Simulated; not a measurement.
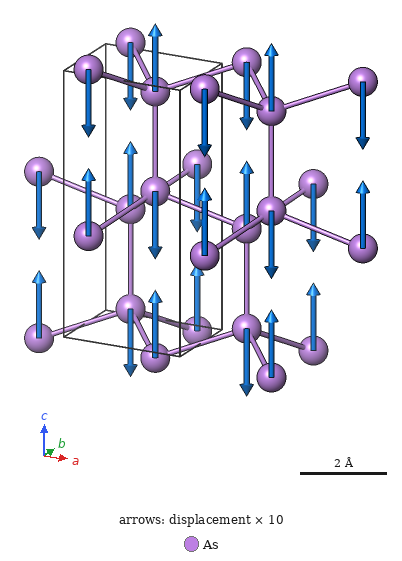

This is a relaxation of solid As (built on the lonsdaleite_194 type) (coarse preliminary run). The starting structure is drawn; blue arrows show the displacements (the part carried along by the change of the cell is left out), 10 times their true length.

Style: ball-and-stick. Shown: the cell of the calculation, repeated 2 × 1 × 1 with one cell outlined, slightly off an axis.

Case: lonsdaleite type (P6_3/mmc, No. 194).

These are results of DFT PBE, scalar-relativistic, plane waves, PAW, not measurements.

The input:
```yaml
crystal:
  lattice:
    - [3.8322932247, 0.0, 0.0]
    - [-1.9161466124, 3.3188632874, 0.0]
    - [0.0, 0.0, 6.3232838208]
  atoms:
    - { symbol: As, position: [0.3333333333, 0.6666666667, 0.4375] }
    - { symbol: As, position: [0.6666666667, 0.3333333333, 0.9375] }
    - { symbol: As, position: [0.6666666667, 0.3333333333, 0.5625] }
    - { symbol: As, position: [0.3333333333, 0.6666666667, 0.0625] }
basis:
  ecutwfc: 420
kpoints:
  mp_grid: { grid: [6, 6, 4] }
hamiltonian:
  xc: pbe
scf:
  occupations: { method: gaussian, width: 0.1 }
  lower_state_search: "off"
output:
  forces: true
  stress: true
  eigenvalues: true
relax:
  adjacent_minimum: "off"
  f_tol: 0.04
  max_steps: 70
  cell: { stress_tol: 0.4 }
```

What happened in the run?

Answer. The largest moves relative to the cell, 0.16 Å, are those of As1, As2, As3 and As4. As3 goes along −c. The drawn cell changes as follows: a = b 3.832 → 4.615 Å (+20.4 %), c 6.323 → 5.758 Å (−8.9 %); the volume changes by +32.1 %. Among the contacts that change: As1–As4 3.952 → 3.275 Å, As1–As3 2.350 → 2.694 Å, As1–As4 (another image) 2.371 → 2.484 Å. Among the angles between lasting bonds that change: As3–As1–As4 109.7° → 98.4°, As3–As1–As3 109.3° → 117.9°. The space group stays P6_3/mmc (No. 194). Over 9 accepted moves (12 points after the start) the energy falls by 763 meV per atom. The largest force component goes from 0.43 to 0.00018 eV/Å. Pressure: 33.02 GPa at the start and 0.30 GPa at the end. The line search rejected the trial step at point 8 of the run, counted from 0. The SCF was repeated twice at an unchanged geometry on a basis and grid sized afresh for the cell, which shifted the energy by 23.2 meV per atom at most. The run took of the order of 50 core-seconds on a shared host.
